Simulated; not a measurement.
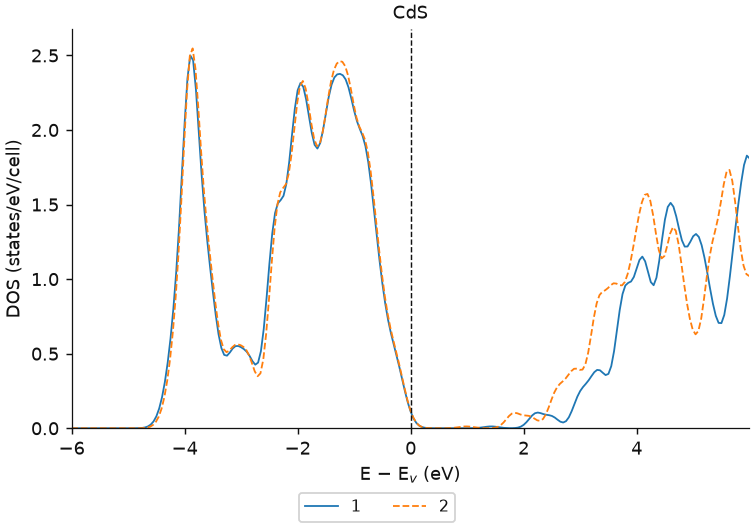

Total densities of states of CdS, space group Imm2, 2 atoms in the cell, zincblende type, shear (xy) strain −4.9%, by two methods on the same cell. The curves are built from the levels of the k mesh with Gaussians 0.3 eV wide, which also blur the band edges. Each is counted from its own valence-band top.

> Which curve is which? The methods: PBE, r2SCAN.

1 is r2SCAN; 2 is PBE. r2SCAN gives a gap of 1.43 eV and PBE gives a gap of 0.98 eV.

Settings. r2SCAN: DFT, r2SCAN, plane waves, PAW, no spin polarisation, 8×8×8 k mesh, 500 eV cutoff. PBE: DFT, PBE, plane waves, PAW, no spin polarisation, 8×8×8 k mesh, 420 eV cutoff.

Wall time of the runs with 2 atoms in the input: PBE single point, 2.1 s; r2SCAN single point, 6 s. They ran on 4 threads (processor not recorded). This isn't a like-for-like benchmark. The program was a development build.
